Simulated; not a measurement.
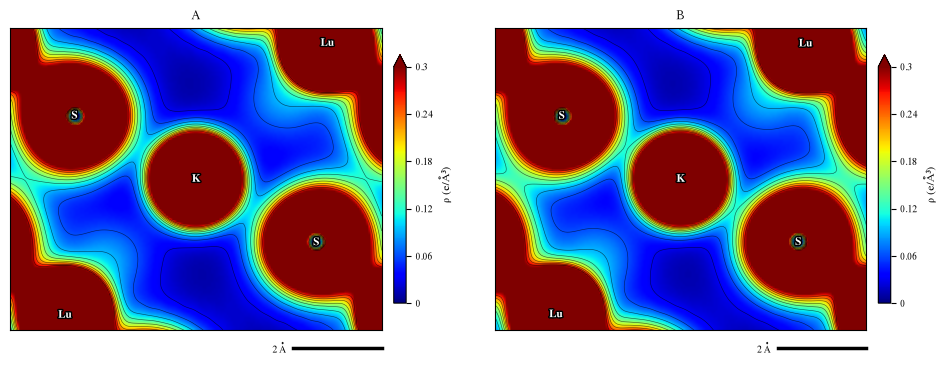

KLuS₂. The valence pseudo-density of two cells that differ in size and shape, on the (101̄) plane of each (indices in the axes of the calculation cell), at one length scale and on one colour scale: A has 21.9 Å³ an atom and B 21.1.

These are results of DFT PBE, scalar-relativistic, plane waves, PAW, not measurements.

Core electrons are frozen (PAW), and the valence fields are smoothed inside the atomic spheres.

What changes from the larger cell to the smaller?

From the larger cell to the smaller, the shortest K–S contact goes from 3.09 to 3.03 Å, and the density at its midpoint from 0.12 to 0.13 e/Å³; the pressure goes from 10 to 14 GPa.

Time and hardware: of two timed runs behind this (PBE single point), the shorter took 2.9 s of wall time and the longer 3 s, on 4 threads of Intel Xeon Platinum 8488C (Sapphire Rapids). Shared hosts; development build.
